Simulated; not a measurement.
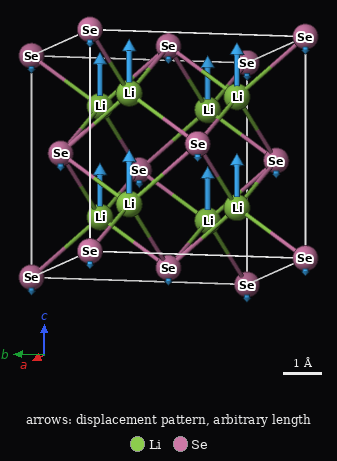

One vibrational mode of solid Li₂Se (a generated structure) at the zone centre. The blue arrows give the relative displacements of the atoms. Style: ball-and-stick. Shown: the conventional cell (4 times the calculation's cell), from a free direction. Lengths and directions refer to the drawn axes.

Computed with DFT PBE, scalar-relativistic, plane waves, PAW.

The input:
```yaml
crystal:
  lattice:
    - [0.0, 3.0032291433, 3.0032291433]
    - [3.0032291433, 0.0, 3.0032291433]
    - [3.0032291433, 3.0032291433, 0.0]
  atoms:
    - { symbol: Li, position: [0.75, 0.75, 0.75] }
    - { symbol: Li, position: [0.25, 0.25, 0.25] }
    - { symbol: Se, position: [0.0, 0.0, 0.0] }
basis:
  ecutwfc: 420
kpoints:
  mp_grid: { grid: [8, 8, 8] }
hamiltonian:
  xc: pbe
scf:
  occupations: { method: fixed }
output:
  eigenvalues: true
phonons:
  method: dfpt
  dielectric: true
  rigid_motions: translations
  eigenvectors: true
  qmesh: [2, 2, 2]
  temperatures: { t_max: 1000, t_step: 100 }
  qpath:
    path:
      - [[0.0, 0.0, 0.0], [0.5, 0.0, 0.5], [0.625, 0.25, 0.625]]
      - [[0.375, 0.375, 0.75], [0.0, 0.0, 0.0], [0.5, 0.5, 0.5], [0.5, 0.25, 0.75], [0.5, 0.0, 0.5]]
    npoints: 8
```

Launched with:
```bash
dft run input.yaml --threads 1 --pin off --max-ram 2048MiB --backend cpu --events-out ev --progress --plain --runs-dir out
```

Frequencies are those without the non-analytic (LO–TO) term.

Question: Describe the mode and give its frequency.

Answer: This is the T₁u mode (triply degenerate; one member of the set is drawn) at 271 cm⁻¹, the lowest optical level, infrared-active by symmetry. The Li sublattice moves against the Se sublattice, along c; the kinetic energy is shared as Li 85 %, Se 15 %. Its infrared intensity is 22 (D/Å)²/amu for the set. The value is the transverse one; the longitudinal partner lies at 373 cm⁻¹.

Timing: the PBE phonon run behind this took 75 s of wall time on one thread of Intel Xeon Platinum 8488C (Sapphire Rapids), with a peak memory of 0.75 GiB. The host was shared, and the program was a development build.
